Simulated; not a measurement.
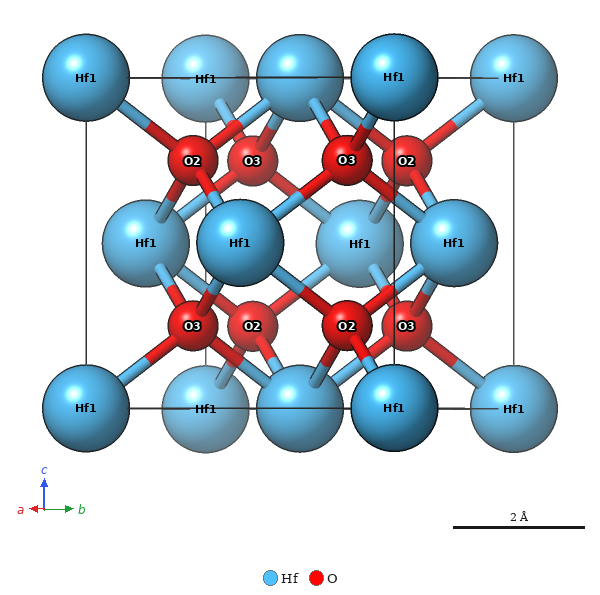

Figure 1. The structure (ball-and-stick view of the cell 4 times as large as that of the calculation, set on its symmetry axes, seen at an oblique angle; atoms are numbered from 1 in the order of the input). Near neighbours in the crystal (not all of them lie inside the picture): Hf has 8 O at 2.19 Å; O has 4 Hf at 2.19 Å.

**Two runs on HfO$_{2}$**

System: HfO$_{2}$ (Fm-3m, 3 atoms in the cell).
Method of run A: DFT, r2SCAN, plane waves, PAW, no spin polarisation.

The structure was built on a prototype by a generator. The geometry comes from this level: r2SCAN. Text and figures count atoms from 1; the logs count them from 0 in places.

### Input file, run A
```yaml
crystal:
  lattice:
    - [0.0, 2.5291823181, 2.5291823181]
    - [2.5291823181, 0.0, 2.5291823181]
    - [2.5291823181, 2.5291823181, 0.0]
  atoms:
    - { symbol: Hf, position: [0.0, 0.0, 0.0] }
    - { symbol: O, position: [0.25, 0.25, 0.25] }
    - { symbol: O, position: [0.75, 0.75, 0.75] }
kpoints:
  mp_grid: { grid: [8, 8, 8] }
hamiltonian:
  xc: r2scan
scf:
  occupations: { method: fixed }
  n_extra_bands: 4
output:
  forces: true
  stress: true
  eigenvalues: true
```

Launched with:
```bash
dft run input.yaml --threads 2 --pin off --max-ram 3686MiB --backend cpu --events-out ev --progress --plain --runs-dir out
```

Hardware: 2 threads of Arm Neoverse V2, 24 GiB of memory available, shared host.

### Output, shortened to warnings, some set-up lines, iterations and results (run A)
```
Basis set: ecut = 500 eV, 869 PW (Γ), exchange–correlation on 108×108×108 points (64 copies of the dense FFT grid, shifted against one another)
Symmetry: 48 space group operations
k-points: 29 of 512
Initial density: superposition of atomic densities (neutral atoms: chi_scale 0, normalization atom), corrected by the library's trained network
[...]
SCF iter   1: F=—  HF=-16876.128703 eV  |F-HF|=—  |Δ(HF+E_count)|=         —  Δρ=1.18e-2  dr2=4.10e-2  dr2_τ=2.27e-1  ethr=1.77e-3  ⟨swp⟩=4.0  Hψ=2211  notcnv=0  defer=50
SCF iter   2: F=—  HF=-16876.190255 eV  |F-HF|=—  |Δ(HF+E_count)|=   6.16e-2  Δρ=6.11e-3  dr2=3.62e-3  dr2_τ=2.48e-3  ethr=1.08e-4  ⟨swp⟩=2.0  Hψ=1508  notcnv=0  defer=58
SCF iter   3: F=—  HF=-16876.190377 eV  |F-HF|=—  |Δ(HF+E_count)|=   1.22e-4  Δρ=2.49e-3  dr2=9.03e-4  dr2_τ=1.35e-4  ethr=9.53e-6  ⟨swp⟩=2.0  Hψ=1157  notcnv=0  defer=58
SCF iter   4: F=—  HF=-16876.190677 eV  |F-HF|=—  |Δ(HF+E_count)|=   3.00e-4  Δρ=1.33e-3  dr2=3.64e-4  dr2_τ=6.38e-5  ethr=2.38e-6  ⟨swp⟩=2.0  Hψ=1240  notcnv=0  defer=58
SCF iter   5: F=—  HF=-16876.190556 eV  |F-HF|=—  |Δ(HF+E_count)|=   1.21e-4  Δρ=2.67e-4  dr2=1.98e-5  dr2_τ=1.56e-6  ethr=9.57e-7  ⟨swp⟩=2.0  Hψ=1074  notcnv=0  defer=37
SCF iter   6: F=—  HF=-16876.190557 eV  |F-HF|=—  |Δ(HF+E_count)|=   5.61e-7  Δρ=7.73e-5  dr2=1.78e-6  dr2_τ=1.68e-7  ethr=5.20e-8  ⟨swp⟩=2.0  Hψ=1101  notcnv=0
SCF iter   7: F=-16876.190557 eV  HF=-16876.190557 eV  |F-HF|=1.41e-8  |Δ(HF+E_count)|=   1.70e-7  Δρ=1.33e-5  dr2=3.76e-8  dr2_τ=3.51e-9  ethr=2.63e-10  ⟨swp⟩=5.3  Hψ=3410  …
SCF 1 converged in 7 iterations: F = -16876.190557 eV  dr2 = 3.76e-8
SCF converged after 7 iterations
Free energy (F): -16876.190557 eV
Harris-Foulkes:  -16876.190557 eV  (|F-HF|=1.41e-8)
Internal energy: -16876.190557 eV  (E = F + TS)
E sigma→0 (E₀):  -16876.190557 eV
Fermi energy:    15.835233 eV
--- Per-component energies (eV) ---
  E_band       = 30.845623
  E_kinetic    = 774.942014
  E_local      = -5718.031460  (includes V_loc(G=0)·N_el)
  E_nonlocal   = -1152.541469
  E_hartree    = 2626.690899
  E_xc         = -431.126700
  E_vxc        = -505.354693  (∫ρ·V_xc dr)
  E_paw        = -7271.105281  (= ΣΔE_a)
  E_vpaw       = 1350.908301  (= ΣTr[D̂ρ^β])
  E_aug_tail   = 0.002126  (compensation charges beyond the density's cutoff)
  E_vtau       = 27.533929  (kinetic-family band-sum trace: ∫τ·v_τ [+ j·A + Jᵃ·Aᵃ] dr)
  E_ewald      = -5705.278325
  E_core_change = 0.257640  (= ΣΔE_core)
  E_smearing   = -0.000000  (= −TS)
  E_closure    = 0.000000  (closes the sum)
  Σ components = -16876.190557   (vs F -16876.190557, Δ=0.00e0)
--- Forces (eV/Å), atoms counted from 1 ---
  atom   1  Hf    -0.00000000     0.00000000    -0.00000000
  atom   2  O      0.00000000     0.00000000     0.00000000
  atom   3  O     -0.00000000     0.00000000     0.00000000
  max |Σ_I F_I| component: 3.47e-18 eV/Å
--- Stress (GPa, compression-positive) ---
        0.015823       0.000000       0.000000
       -0.000000       0.015823       0.000000
        0.000000      -0.000000       0.015823
  P = ⅓ Tr σ = 0.0158 GPa (0.158 kbar)
```

The input of run B differs as follows (lines with − go, lines with + come):
```diff
-    - [0.0, 2.5291823181, 2.5291823181]
-    - [2.5291823181, 0.0, 2.5291823181]
-    - [2.5291823181, 2.5291823181, 0.0]
+    - [0.0, 2.5542253558, 2.5542253558]
+    - [2.5542253558, 0.0, 2.5542253558]
+    - [2.5542253558, 2.5542253558, 0.0]
```

How does run B compare with run A?

With the same functional and potentials, run B lies 7.8 meV per atom higher. The gap on the mesh goes from 4.30 to 4.22 eV. The pressure goes from 0.02 to −7.51 GPa. The volume per atom goes from 10.79 to 11.11 Å³. The cell is scaled evenly with the atoms at fixed fractional positions, so −ΔP/Δ ln V estimates the bulk modulus midway between the two volumes: about 250 GPa. The SCF takes 8 iterations against 7.

### Output, shortened to warnings, some set-up lines, iterations and results (run B)
```
Basis set: ecut = 500 eV, 869 PW (Γ), exchange–correlation on 108×108×108 points (64 copies of the dense FFT grid, shifted against one another)
Symmetry: 48 space group operations
k-points: 29 of 512
Initial density: superposition of atomic densities (neutral atoms: chi_scale 0, normalization atom), corrected by the library's trained network
[...]
SCF iter   1: F=—  HF=-16876.110197 eV  |F-HF|=—  |Δ(HF+E_count)|=         —  Δρ=1.18e-2  dr2=4.34e-2  dr2_τ=2.20e-1  ethr=1.77e-3  ⟨swp⟩=4.0  Hψ=2192  notcnv=0  defer=52
SCF iter   2: F=—  HF=-16876.166900 eV  |F-HF|=—  |Δ(HF+E_count)|=   5.67e-2  Δρ=6.41e-3  dr2=4.38e-3  dr2_τ=2.78e-3  ethr=1.14e-4  ⟨swp⟩=2.0  Hψ=1508  notcnv=0  defer=58
SCF iter   3: F=—  HF=-16876.167021 eV  |F-HF|=—  |Δ(HF+E_count)|=   1.22e-4  Δρ=2.44e-3  dr2=1.02e-3  dr2_τ=1.42e-4  ethr=1.15e-5  ⟨swp⟩=2.0  Hψ=1159  notcnv=0  defer=58
SCF iter   4: F=—  HF=-16876.167440 eV  |F-HF|=—  |Δ(HF+E_count)|=   4.19e-4  Δρ=1.51e-3  dr2=4.83e-4  dr2_τ=9.52e-5  ethr=2.69e-6  ⟨swp⟩=2.0  Hψ=1247  notcnv=0  defer=58
SCF iter   5: F=—  HF=-16876.167269 eV  |F-HF|=—  |Δ(HF+E_count)|=   1.71e-4  Δρ=2.83e-4  dr2=2.27e-5  dr2_τ=1.83e-6  ethr=1.27e-6  ⟨swp⟩=2.0  Hψ=1085  notcnv=0  defer=50
SCF iter   6: F=—  HF=-16876.167271 eV  |F-HF|=—  |Δ(HF+E_count)|=   1.70e-6  Δρ=8.02e-5  dr2=1.97e-6  dr2_τ=2.25e-7  ethr=5.97e-8  ⟨swp⟩=2.0  Hψ=1175  notcnv=0
SCF iter   7: F=—  HF=-16876.167270 eV  |F-HF|=—  |Δ(HF+E_count)|=   1.83e-7  Δρ=2.10e-5  dr2=1.10e-7  dr2_τ=6.61e-9  ethr=5.18e-9  ⟨swp⟩=2.0  Hψ=855  notcnv=0
SCF iter   8: F=-16876.167270 eV  HF=-16876.167270 eV  |F-HF|=3.86e-10  |Δ(HF+E_count)|=   1.58e-9  Δρ=2.12e-6  dr2=1.11e-9  dr2_τ=1.33e-10  ethr=2.63e-10  ⟨swp⟩=6.0  Hψ=2974 …
SCF 1 converged in 8 iterations: F = -16876.167270 eV  dr2 = 1.11e-9
SCF converged after 8 iterations
Free energy (F): -16876.167270 eV
Harris-Foulkes:  -16876.167270 eV  (|F-HF|=3.86e-10)
Internal energy: -16876.167270 eV  (E = F + TS)
E sigma→0 (E₀):  -16876.167270 eV
Fermi energy:    15.238521 eV
--- Per-component energies (eV) ---
  E_band       = 6.338466
  E_kinetic    = 772.111401
  E_local      = -5802.724153  (includes V_loc(G=0)·N_el)
  E_nonlocal   = -1153.003170
  E_hartree    = 2657.267313
  E_xc         = -430.350349
  E_vxc        = -504.310510  (∫ρ·V_xc dr)
  E_paw        = -7270.387353  (= ΣΔE_a)
  E_vpaw       = 1352.182531  (= ΣTr[D̂ρ^β])
  E_aug_tail   = 0.002022  (compensation charges beyond the density's cutoff)
  E_vtau       = 27.546107  (kinetic-family band-sum trace: ∫τ·v_τ [+ j·A + Jᵃ·Aᵃ] dr)
  E_ewald      = -5649.340621
  E_core_change = 0.257640  (= ΣΔE_core)
  E_smearing   = -0.000000  (= −TS)
  E_closure    = -0.000000  (closes the sum)
  Σ components = -16876.167270   (vs F -16876.167270, Δ=0.00e0)
--- Forces (eV/Å), atoms counted from 1 ---
  atom   1  Hf    -0.00000000     0.00000000    -0.00000000
  atom   2  O      0.00000000     0.00000000    -0.00000000
  atom   3  O      0.00000000    -0.00000000    -0.00000000
  max |Σ_I F_I| component: 3.47e-18 eV/Å
--- Stress (GPa, compression-positive) ---
       -7.514601      -0.000000      -0.000000
        0.000000      -7.514601       0.000000
        0.000000      -0.000000      -7.514601
  P = ⅓ Tr σ = -7.5146 GPa (-75.146 kbar)
```

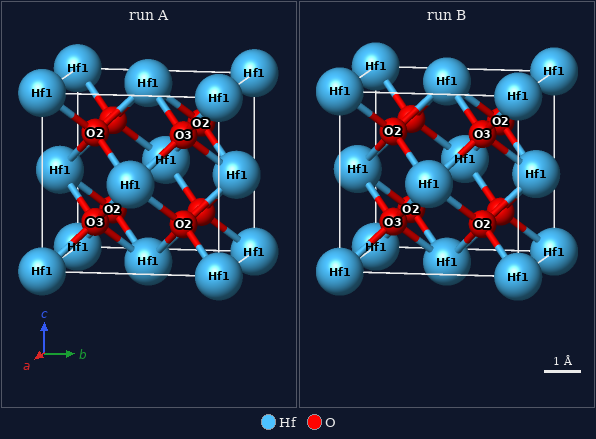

Figure 2. The two input geometries at one scale (ball-and-stick view of the cell 4 times as large as that of the calculation, set on its symmetry axes, seen slightly off an axis). The atoms keep their places relative to the cell (all moves are under 0.005 Å). Cell: a = b = c 5.058 → 5.108 Å (+1.0 %). Volume +3.0 %. Among the contacts that change: Hf1–O2 2.190 → 2.212 Å.

### The two runs side by side

| quantity | run A | run B |
| --- | --- | --- |
| outcome | converged | converged |
| free energy per atom (eV) | −5625.3969 | −5625.3891 |
| gap on the mesh (eV) | 4.30 | 4.22 |
| pressure (GPa) | 0.02 | −7.51 |
| volume per atom (Å³) | 10.79 | 11.11 |
| largest force (eV/Å) | 0.000 | 0.000 |
| SCF iterations | 7 | 8 |
| irreducible k-points | 29 | 29 |
| plane waves at Γ | 869 | 869 |
| wall time (shared host) | 1.7 s | 1.7 s |

For both runs: Spin–orbit coupling is left out, which matters for Hf. For run B: The cell is under a tension of 7.5 GPa at this level, so it is not at its volume of zero pressure.
